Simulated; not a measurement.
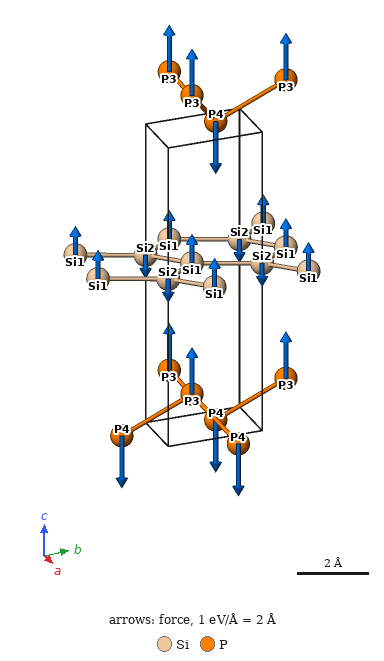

Starting geometry of a crystal of SiP (a generated structure, set up in P3m1) (coarse preliminary run) with the computed forces as blue arrows. A ball-and-stick model of the cell of the calculation, seen slightly off an axis.

Computed with an electronic-structure code, DFT PBE+D3(BJ), scalar-relativistic, plane waves, PAW.

The input:
```yaml
crystal:
  lattice:
    - [3.51928997, 0.0, 0.0]
    - [-1.75964499, 3.04779452, 0.0]
    - [0.0, 0.0, 8.66766556]
  atoms:
    - { symbol: Si, position: [0.66666667, 0.33333333, 0.56995341] }
    - { symbol: Si, position: [0.0, 0.0, 0.56092968] }
    - { symbol: P, position: [0.66666667, 0.33333333, 0.1308831] }
    - { symbol: P, position: [0.33333333, 0.66666667, 0.0] }
basis:
  ecutwfc: 420
kpoints:
  mp_grid: { grid: [6, 6, 2] }
hamiltonian:
  xc: pbe
  dispersion: d3bj
scf:
  occupations: { method: gaussian, width: 0.1 }
  lower_state_search: "off"
output:
  forces: true
  stress: true
  eigenvalues: true
relax:
  adjacent_minimum: "off"
  f_tol: 0.04
  max_steps: 70
  cell: { stress_tol: 0.4 }
```

Command:
```bash
dft run input.yaml --threads 1 --pin off --max-ram 2560MiB --backend cpu --events-out ev --progress --plain --runs-dir out
```

**Is this structure relaxed? If not, where do the atoms go?**

It isn't relaxed: the largest force vector, on P4, is 0.77 eV/Å. The atoms end up moving mostly along the starting forces (cosine between the two patterns 0.88). The largest moves relative to the cell, 0.88 Å, are those of Si1 and Si2. Si1 goes along +c. Largest moves by element: Si 0.88 Å, P 0.60 Å. The drawn cell changes as follows: a = b 3.519 → 3.462 Å (−1.6 %), c 8.668 → 6.145 Å (−29.1 %); the volume changes by −31.4 %. Near-neighbour distances that change, for instance: Si1–P4 4.245 → 2.314 Å, Si2–P3 4.245 → 2.319 Å, Si1–P3 3.806 → 2.988 Å, Si1–Si2 2.033 → 2.697 Å. New bonds form: Si1–P4 (4.25 → 2.31 Å), Si2–P3 (4.25 → 2.32 Å). Among the angles between lasting bonds that change: Si2–Si1–Si2 119.9° → 79.8°. The space group stays P3m1 (No. 156). After 15 accepted moves (16 points after the start) the energy has fallen by 2.703 eV per cell of the calculation. Largest force component: 0.77 eV/Å at the start, 0.016 eV/Å at the end. Pressure: 11.84 GPa at the start and −0.16 GPa at the end. The SCF was repeated once at an unchanged geometry on a basis and grid sized afresh for the cell, which shifted the energy by 0.8 meV per cell of the calculation at most.

Run time: the PBE+D3(BJ) cell relaxation behind this (4 atoms in its input) took 74 s on one thread of AMD EPYC (Zen 3), with a peak memory of 0.37 GiB. The host was shared with other jobs. The program was a development build.
